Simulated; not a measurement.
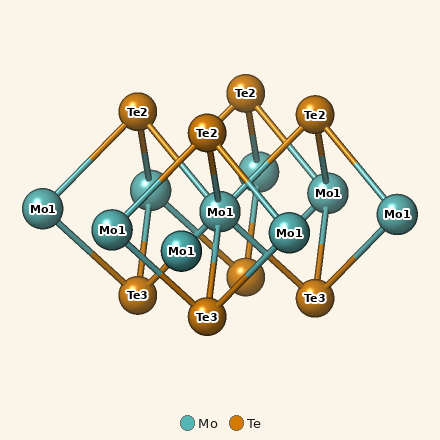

The system is Cl on a two-dimensional sheet of Te₂Mo of the 1H type (3 atoms of substrate and one adsorbate in a 1 × 1 cell); the picture shows it without the atoms that are moved over the map. Cl is moved along a line over the surface and along the normal, above a rigid substrate. First axis: position of Cl4 along the long diagonal of the hexagonal surface cell, from above Te2. Second axis: height of Cl4 above the plane of Te2. Grid: 9 × 8 points. At 15 points there is no value (left out of the scan, as a rule where atoms come close). Points are written as (first, second). Energies are in eV, from the lowest grid point. Level of theory: DFT PBE+D3(BJ), scalar-relativistic, plane waves, PAW. Settings: cutoff 420 eV, k-mesh 9×9×1, gaussian smearing 0.05 eV, spin-polarised.

Range: position of Cl4 along the long diagonal of the hexagonal surface cell from 0.00 to 5.40 Å; height of Cl4 above the plane of Te2 from 0.85 to 4.15 Å.

What will the energy surface look like?

Answer. The lowest grid point is at (2.02 Å, 2.13 Å) [nearest 3 Te at 2.94 Å]. The highest grid point, (4.05 Å, 0.85 Å) [nearest 3 Te at 2.19 Å], lies 7.91 eV above the lowest.

```
second ↓, first →  0.00  0.67  1.35  2.02  2.70  3.37  4.05  4.72  5.40
             4.15  0.78  0.78  0.77  0.77  0.77  0.77  0.77  0.77  0.78
             3.45  0.70  0.68  0.65  0.64  0.64  0.64  0.64  0.65  0.68
             2.95  0.64  0.59  0.51  0.48  0.49  0.50  0.50  0.53  0.60
             2.55  0.37  0.31  0.27  0.27  0.28  0.33  0.34  0.36  0.35
             2.13  1.19  0.57  0.03  0.00  0.07  0.19  0.22  0.21  0.63
             1.70     –     –  1.18  0.65  0.88  1.13  1.17  1.47     –
             1.28     –     –     –  2.96  3.49  3.94  3.85     –     –
             0.85     –     –     –  6.93     –     –  7.91     –     –
```

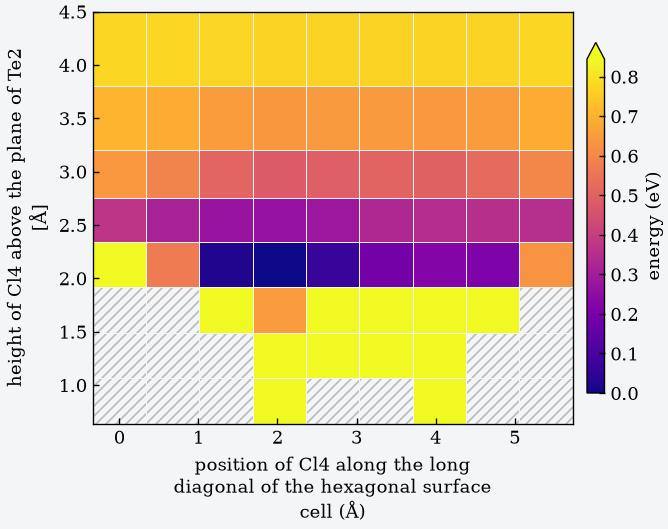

The picture shows one coloured cell a grid point, one colour for all values above the top of the scale, hatched blanks where no value was computed.

Each point was launched as `dft run input.yaml --threads 2 --pin off --max-ram 6144MiB --backend cpu --events-out ev --progress --plain --runs-dir out`. Time for the 57 points that were run: 26 min on 2 threads of Intel(R) Xeon(R) Platinum 8259CL CPU @ 2.50GHz (Skylake/Cascade Lake), with other jobs on the host.

PAW datasets: the set soft_1.
